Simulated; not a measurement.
System: TlBiTe$_{2}$, space group R-3m (No. 166), 4 atoms in the primitive cell, relaxed with r2SCAN; a = 4.555 Å, c = 23.819 Å (hexagonal axes). Starting point: PBE, built-in PAW set, no spin polarisation, no spin-orbit coupling, 4×4×4 k mesh, 420 eV cutoff, fixed occupations. Many-body step: G0W0 with empty bands 231, screening cutoff 80 eV and frequency treatment contour deformation.

In PBE the smallest gap over these k points is 0.45 eV, with direct gaps of 0.45 eV at Γ, 1.00 eV at F and 1.86 eV at Z.

Q: What does G0W0 give?

A: Over the k points that were corrected, the smallest gap goes from 0.45 eV in PBE (direct at Γ) to 0.64 eV in G0W0 (direct at Γ), a change of +0.19 eV (+43 %). Counted from the valence top, the lowest empty level moves by +0.19 eV at Γ, +0.15 eV at F and +0.21 eV at Z; over the 7 points that were corrected the shifts run from +0.15 to +0.24 eV: a spread of 0.09 eV on a mean of 0.20 eV, so one scissor shift describes this level only roughly. Only two empty levels a point were corrected, so a higher one could drop under them. The quasiparticle weight (renormalisation factor) lies between 0.74 and 0.77 for the top filled and first empty levels.

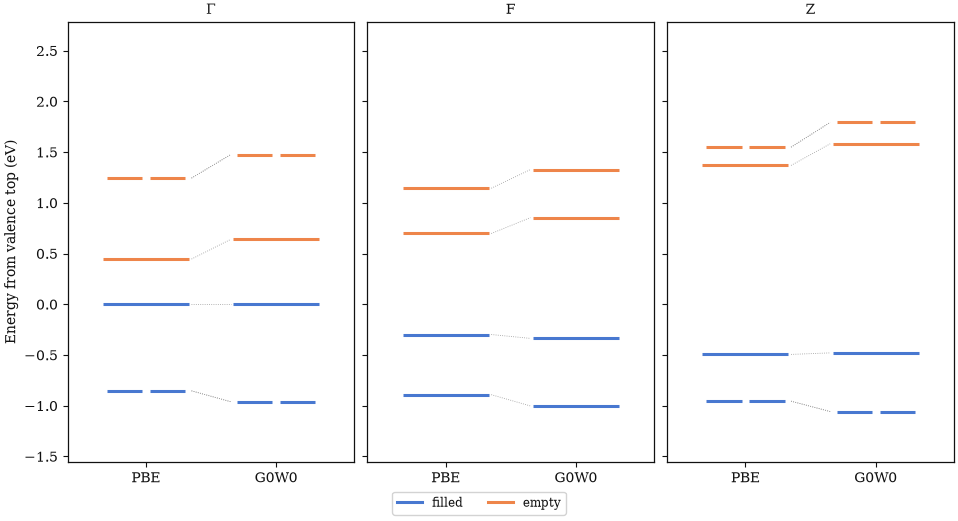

Levels at Γ, F and Z in PBE and in G0W0, each set counted from its own valence top. Degenerate partners of corrected states are drawn at the same energy. In reduced coordinates of the cell that was run, F is (0.5, 0.5, 0) and Z is (0.5, 0.5, 0.5).

| k point | PBE direct gap (eV) | G0W0 direct gap (eV) |
| --- | --- | --- |
| Γ | 0.45 | 0.64 |
| F | 1.00 | 1.19 |
| Z | 1.86 | 2.06 |

The GW screening of so narrow a gap isn't settled on this k mesh. Spin-orbit coupling is left out, which matters for Bi, Tl and Te. The k mesh is thin for GW. With spin-orbit coupling the bands at Γ invert, which makes this a topological insulator. The cell was built by a generator and needn't be a form met in nature. Bands, cutoffs and mesh are finite, so these values aren't at the basis limit.

A run of the calculation behind this (4 atoms in its input) took 3.5 min of wall time on 2 threads of Intel Xeon Platinum 8488C (Sapphire Rapids), with a peak memory of 0.85 GiB. Command: `dft run input.yaml --threads 2 --pin off --max-ram 3686MiB --backend cpu --events-out ev --progress --plain --runs-dir out`. The host was shared, so the time is rough. The program was a development build.
